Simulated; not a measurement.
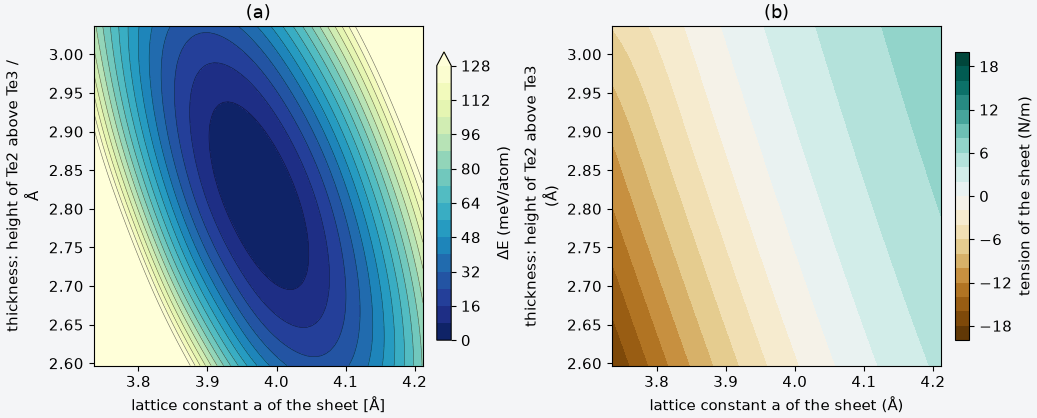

A two-dimensional sheet of Te₂Pt of the 1T type (3 atoms in the cell). The lattice constant and the thickness of a sheet are varied, nothing relaxed. The first coordinate is: lattice constant a of the sheet (both vectors scaled alike); the second: thickness: height of Te2 above Te3, all heights scaled alike. The scan uses a 7 × 7 grid. Points are written as (first, second). Energies: meV/atom, counted from the lowest grid point. Theory: DFT PBE+D3(BJ), scalar-relativistic, plane waves, PAW. Settings: cutoff 420 eV, k-mesh 9×9×1, gaussian smearing 0.02 eV, no spin polarisation.

Panel (a) is the energy and panel (b) the computed tension of the sheet on the same grid.

In the figure: filled contours, one colour for all values above the top of the scale. Between grid points the surface is interpolated.

How does the tension of the sheet vary over the map, and what is it at the lowest grid point?

Answer. It runs from −18.1 N/m at (3.735 Å, 2.597 Å) to 7.4 N/m at (4.212 Å, 3.036 Å). At the lowest grid point, (3.973 Å, 2.817 Å), it is 0.0 N/m.

| second ↓, first → | 3.735 | 3.814 | 3.894 | 3.973 | 4.053 | 4.132 | 4.212 |
| --- | --- | --- | --- | --- | --- | --- | --- |
| 3.036 | −6.0 | −3.0 | 0.0 | 2.5 | 4.5 | 6.1 | 7.4 |
| 2.963 | −8.0 | −4.3 | −0.9 | 1.7 | 3.9 | 5.7 | 7.0 |
| 2.890 | −10.0 | −5.6 | −2.0 | 0.9 | 3.3 | 5.1 | 6.6 |
| 2.817 | −11.7 | −7.1 | −3.2 | 0.0 | 2.5 | 4.6 | 6.2 |
| 2.744 | −13.7 | −8.6 | −4.4 | −1.0 | 1.7 | 3.9 | 5.7 |
| 2.670 | −15.8 | −10.4 | −5.8 | −2.2 | 0.8 | 3.2 | 5.1 |
| 2.597 | −18.1 | −12.2 | −7.4 | −3.5 | −0.2 | 2.3 | 4.4 |

Time and hardware: the run behind this (3 atoms in its input) needed 7.7 min of wall time on one thread of Arm Neoverse V2. Command: `dft run input.yaml --threads 1 --pin off --max-ram 3072MiB --backend cpu --events-out ev --progress --plain --runs-dir out`. The host was shared, and the program was a development build.
